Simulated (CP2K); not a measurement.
**Run report: AlN, single-point calculation**

System: AlN (P6₃mc, 4 atoms in the cell).
Method: with the settings of its input (CP2K 2026.2).

The structure was built on a prototype by a generator. The geometry comes from this level: r2SCAN. It belongs to a series of runs on one base structure; here: XC_FUNCTIONAL = PADE.

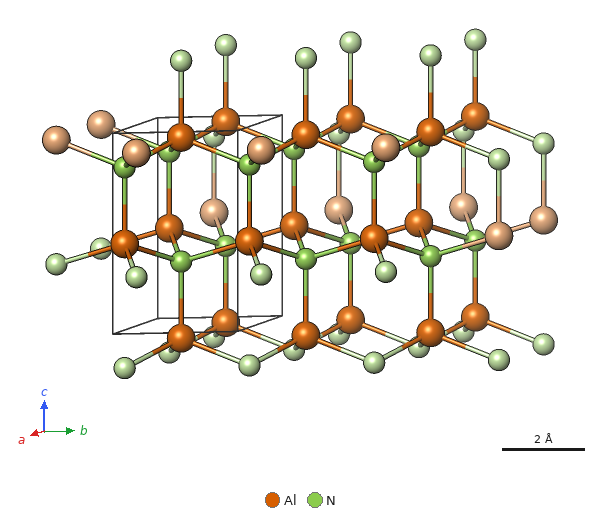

Figure 1. The structure (ball-and-stick view of the cell of the calculation, repeated 2 × 3 × 1, seen slightly off an axis; neighbours outside the cell are drawn fainter).

## Input file
```
&GLOBAL
 PROJECT run
 RUN_TYPE ENERGY_FORCE
 PRINT_LEVEL LOW
&END GLOBAL
&FORCE_EVAL
 METHOD QS
 STRESS_TENSOR ANALYTICAL
 &DFT
  BASIS_SET_FILE_NAME BASIS_MOLOPT
  POTENTIAL_FILE_NAME GTH_POTENTIALS
  &QS
   EXTRAPOLATION USE_GUESS
  &END QS
  &MGRID
   CUTOFF 500
   REL_CUTOFF 50
  &END MGRID
  &XC
   &XC_FUNCTIONAL PADE
   &END XC_FUNCTIONAL
  &END XC
  &KPOINTS
   SCHEME MONKHORST-PACK 5 5 5
   SYMMETRY F
   FULL_GRID F
  &END KPOINTS
  &SCF
   ADDED_MOS 10
   EPS_SCF 1e-6
   MAX_SCF 80
   &DIAGONALIZATION
   &END DIAGONALIZATION
   &MIXING
    METHOD BROYDEN_MIXING
    ALPHA 0.3
   &END MIXING
   &SMEAR
    METHOD FERMI_DIRAC
    ELECTRONIC_TEMPERATURE [K] 232
   &END SMEAR
   &PRINT
    &ITERATION_INFO
    &END ITERATION_INFO
   &END PRINT
  &END SCF
  &PRINT
   &BAND_STRUCTURE
    FILE_NAME bands.bs
    ADDED_MOS 6
    &KPOINT_SET
     UNITS B_VECTOR
     SPECIAL_POINT 0.00000000 0.00000000 0.00000000
     NPOINTS 0
    &END KPOINT_SET
    &KPOINT_SET
     UNITS B_VECTOR
     SPECIAL_POINT 0.50000000 0.00000000 0.00000000
     NPOINTS 0
    &END KPOINT_SET
    &KPOINT_SET
     UNITS B_VECTOR
     SPECIAL_POINT 0.33333333 0.33333333 0.00000000
     NPOINTS 0
    &END KPOINT_SET
    &KPOINT_SET
     UNITS B_VECTOR
     SPECIAL_POINT 0.00000000 0.00000000 0.50000000
     NPOINTS 0
    &END KPOINT_SET
    &KPOINT_SET
     UNITS B_VECTOR
     SPECIAL_POINT 0.50000000 0.00000000 0.50000000
     NPOINTS 0
    &END KPOINT_SET
    &KPOINT_SET
     UNITS B_VECTOR
     SPECIAL_POINT 0.33333333 0.33333333 0.50000000
     NPOINTS 0
    &END KPOINT_SET
   &END BAND_STRUCTURE
  &END PRINT
 &END DFT
 &SUBSYS
  &CELL
   A 3.10669376 0.00000000 0.00000000
   B -1.55334688 2.69047572 0.00000000
   C 0.00000000 -0.00000000 4.97859155
  &END CELL
  &COORD
   SCALED
   Al 0.33333333 0.66666667 -0.00329547
   Al 0.66666667 0.33333333 0.49670453
   N 0.33333333 0.66666667 0.37829547
   N 0.66666667 0.33333333 0.87829547
  &END COORD
  &KIND Al
   BASIS_SET SZV-MOLOPT-SR-GTH
   POTENTIAL GTH-PBE
  &END KIND
  &KIND N
   BASIS_SET SZV-MOLOPT-SR-GTH
   POTENTIAL GTH-PBE
  &END KIND
 &END SUBSYS
 &PRINT
  &STRESS_TENSOR
  &END STRESS_TENSOR
  &FORCES
  &END FORCES
 &END PRINT
&END FORCE_EVAL
```

Hardware: 2 threads of Arm Neoverse N1, 98 GiB of memory available, shared host.

Command:
```bash
cp2k.psmp -i run.inp
```

## Output
```
CP2K| version string:                                       CP2K version 2026.2
 CP2K|            -lib tblite libvori libbqb
 CP2K| Input file name                                                   run.inp

 GLOBAL| Force Environment number                                              1
 GLOBAL| Cholesky decomposition library                                ScaLAPACK
 GLOBAL| Direct generalized diagonalization requested                          F
 GLOBAL| Matrix multiplication library                                 ScaLAPACK

 GENERATE|  Preliminary Number of Bonds generated:                             0
 GENERATE|  Achieved consistency in connectivity generation.

 *******************************************************************************
 *******************************************************************************
 **                                                                           **
 **     #####                         ##              ##                      **
 **    ##   ##            ##          ##              ##                      **
 **   ##     ##                       ##            ######                    **
 **   ##     ##  ##   ##  ##   #####  ##  ##   ####   ##    #####    #####    **
 **   ##     ##  ##   ##  ##  ##      ## ##   ##      ##   ##   ##  ##   ##   **
 **   ##  ## ##  ##   ##  ##  ##      ####     ###    ##   ######   ######    **
 **    ##  ###   ##   ##  ##  ##      ## ##      ##   ##   ##       ##        **
 **     #######   #####   ##   #####  ##  ##  ####    ##    #####   ##        **
 **           ##                                                    ##        **
 **                                                                           **
 **                                                ... make the atoms dance   **
 **                                                                           **
 **                      J. Chem. Phys. 152, 194103 (2020)                    **
 **                                                                           **
 *******************************************************************************

 *** available. The full set of unoccupied MOs will be used. Use           ***
 *** 'ADDED_MOS -1' to always use all available MOs and to get rid of this ***
 *** warning.                                                              ***

 TOTAL NUMBERS AND MAXIMUM NUMBERS

  Total number of            - Atomic kinds:                                   2
                             - Atoms:                                          4
                             - Shell sets:                                     4
                             - Shells:                                         8
                             - Primitive Cartesian functions:                 18
                             - Cartesian basis functions:                     16
                             - Spherical basis functions:                     16

  Maximum angular momentum of- Orbital basis functions:                        1
                             - Local part of the GTH pseudopotential:          2
                             - Non-local part of the GTH pseudopotential:      2

 SCF PARAMETERS         Density guess:                                    ATOMIC
                        --------------------------------------------------------
                        max_scf:                                              80
                        max_scf_history:                                       0
                        max_diis:                                              4
                        --------------------------------------------------------
                        eps_scf:                                        1.00E-06
                        eps_scf_history:                                0.00E+00
                        eps_diis:                                       1.00E-01
                        eps_eigval:                                     1.00E-05
                        --------------------------------------------------------
                        level_shift [a.u.]:                             0.000000
                        added MOs                                         8    0
                        --------------------------------------------------------
                        Mixing method:                            BROYDEN_MIXING
                                                charge density mixing in g-space
                        --------------------------------------------------------
                        Smear method:                                FERMI_DIRAC
                        Electronic temperature [K]:                        232.0
                        Electronic temperature [a.u.]:                  7.35E-04
                        Accuracy threshold:                             1.00E-10
                        --------------------------------------------------------
                        No outer SCF

 Extrapolation method: initial_guess

 Number of electrons:                                                         16
 Number of occupied orbitals:                                                  8
 Number of molecular orbitals:                                                16

 Number of orbital functions:                                                 16
 Number of independent orbital functions:                                     16

 SCF WAVEFUNCTION OPTIMIZATION

  ------------------------------------------------------------------------------
     1 NoMix/Diag. 0.30E+00    0.4     1.59177504       -24.0273235026 -2.40E+01
     2 Broy./Diag. 0.30E+00    0.7     0.15785121       -22.3361941327  1.69E+00
     3 Broy./Diag. 0.30E+00    0.7     0.08496886       -23.6570673333 -1.32E+00
     4 Broy./Diag. 0.30E+00    0.7     0.00498950       -24.0120638177 -3.55E-01
     5 Broy./Diag. 0.30E+00    0.7     0.00346606       -23.9637536972  4.83E-02
     6 Broy./Diag. 0.30E+00    0.7     0.00002488       -23.9852226018 -2.15E-02
     7 Broy./Diag. 0.30E+00    0.7     0.00003710       -23.9849263684  2.96E-04
     8 Broy./Diag. 0.30E+00    0.7     0.00000446       -23.9849972694 -7.09E-05
     9 Broy./Diag. 0.30E+00    0.7     0.00000661       -23.9850466861 -4.94E-05
    10 Broy./Diag. 0.30E+00    0.7     0.00000038       -23.9850536314 -6.95E-06

  *** SCF run converged in    10 steps ***

  Electronic density on regular grids:        -15.9999999965        0.0000000035
  Core density on regular grids:               15.9999999980       -0.0000000020
  Total charge density on r-space grids:        0.0000000015
  Total charge density g-space grids:           0.0000000015

  Overlap energy of the core charge distribution:               0.00000000062839
  Self energy of the core charge distribution:                -60.98502935044593
  Core Hamiltonian energy:                                     18.33677056943383
  Hartree energy:                                              25.56986485893301
  Exchange-correlation energy:                                 -6.90665970992505
  Electronic entropic energy:                                  -0.00000000000000
  Fermi energy:                                                 0.41896969155111

  Total energy:                                               -23.98505363137573
  Total energy (extrapolated to T->0):                        -23.98505363137573

 KPOINTS| Band Structure Calculation
 KPOINTS| Number of k-point sets                                               6
 KPOINTS| Number of added MOs/bands                                            6
 KPOINTS| Number of k-points in set    1                                       1
 KPOINTS| In units of b-vector [2pi/Bohr]
 KPOINTS| Special point     1 not specifi     0.000000     0.000000     0.000000
 KPOINTS| Time for k-point line                                            0.003
 KPOINTS| Number of k-points in set    2                                       1
 KPOINTS| In units of b-vector [2pi/Bohr]
 KPOINTS| Special point     1 not specifi     0.500000     0.000000     0.000000
 KPOINTS| Time for k-point line                                            0.003
 KPOINTS| Number of k-points in set    3                                       1
 KPOINTS| In units of b-vector [2pi/Bohr]
 KPOINTS| Special point     1 not specifi     0.333333     0.333333     0.000000
 KPOINTS| Time for k-point line                                            0.003
 KPOINTS| Number of k-points in set    4                                       1
 KPOINTS| In units of b-vector [2pi/Bohr]
 KPOINTS| Special point     1 not specifi     0.000000     0.000000     0.500000
 KPOINTS| Time for k-point line                                            0.003
 KPOINTS| Number of k-points in set    5                                       1
 KPOINTS| In units of b-vector [2pi/Bohr]
 KPOINTS| Special point     1 not specifi     0.500000     0.000000     0.500000
 KPOINTS| Time for k-point line                                            0.003
 KPOINTS| Number of k-points in set    6                                       1
 KPOINTS| In units of b-vector [2pi/Bohr]
 KPOINTS| Special point     1 not specifi     0.333333     0.333333     0.500000
 KPOINTS| Time for k-point line                                            0.003

 ENERGY| Total FORCE_EVAL ( QS ) energy [hartree]            -23.985057811992359

 FORCES| Atomic forces [hartree/bohr]
 FORCES|   Atom     x               y               z               |f|
 FORCES|      1  1.20157391E-08  2.77555290E-09  5.19649029E-03   5.19649029E-03
 FORCES|      2 -1.20157887E-08 -3.20481950E-09  5.19648844E-03   5.19648844E-03
 FORCES|      3  1.12156301E-08  3.80422189E-09 -5.31349956E-03   5.31349956E-03
 FORCES|      4 -1.12156545E-08 -3.37456949E-09 -5.31346769E-03   5.31346769E-03
 FORCES| Sum    -7.39278215E-14  3.85803477E-13 -2.33988517E-04
 FORCES| Total atomic force                                       2.33988517E-04

 STRESS| Analytical stress tensor [bar]
 STRESS|                        x                   y                   z
 STRESS|      x        1.36461271349E+05   3.23082472219E-02  -1.52179468098E-08
 STRESS|      y        3.23082472219E-02   1.36461099472E+05  -1.88002573500E-02
 STRESS|      z       -1.52179468098E-08  -1.88002573500E-02   2.05970144432E+05
 STRESS| 1/3 Trace                                             1.59630838418E+05
 STRESS| Determinant                                           3.83550499536E+15

 STRESS| Eigenvectors and eigenvalues of the analytical stress tensor [bar]
 STRESS|                        1                   2                   3
 STRESS| Eigenvalues   1.36461093599E+05   1.36461277221E+05   2.05970144432E+05
 STRESS|      x          -0.178832454666      0.983879541996     -0.000000000000
 STRESS|      y           0.983879541996      0.178832454666     -0.000000270472
 STRESS|      z           0.000000266112      0.000000048370      1.000000000000
```

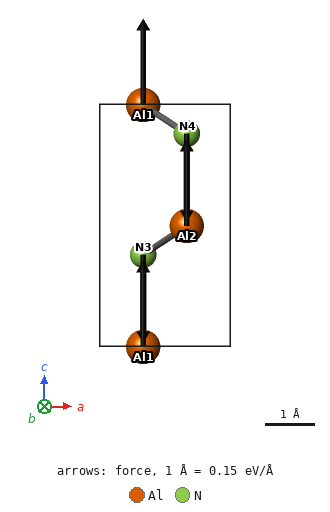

Figure 2. Forces on the atoms as black arrows (ball-and-stick view of the cell of the calculation, along the b axis; atoms are numbered from 1 in the order of the input). The largest act on N3, N4 (0.27 eV/Å); Al1, Al2 (0.27 eV/Å). The geometry is not a stationary point of this energy.

## Summary

| quantity | value |
| --- | --- |
| outcome | converged |
| space group (tolerance 0.01 Å) | P6₃mc (186) |
| electrons treated | 16 |
| free energy | −652.6667 eV |
| band gap | 4.27 eV |
| pressure | 15.96 GPa |
| largest force (length of the vector) | 0.273 eV/Å |
| wall time | 8.5 s (CPU time 15 s) |
| peak memory | 0.22 GiB |

Settings noted for this run: XC_FUNCTIONAL = PADE. The cell is under a pressure of 16.0 GPa at this level, so it is not at its volume of zero pressure.
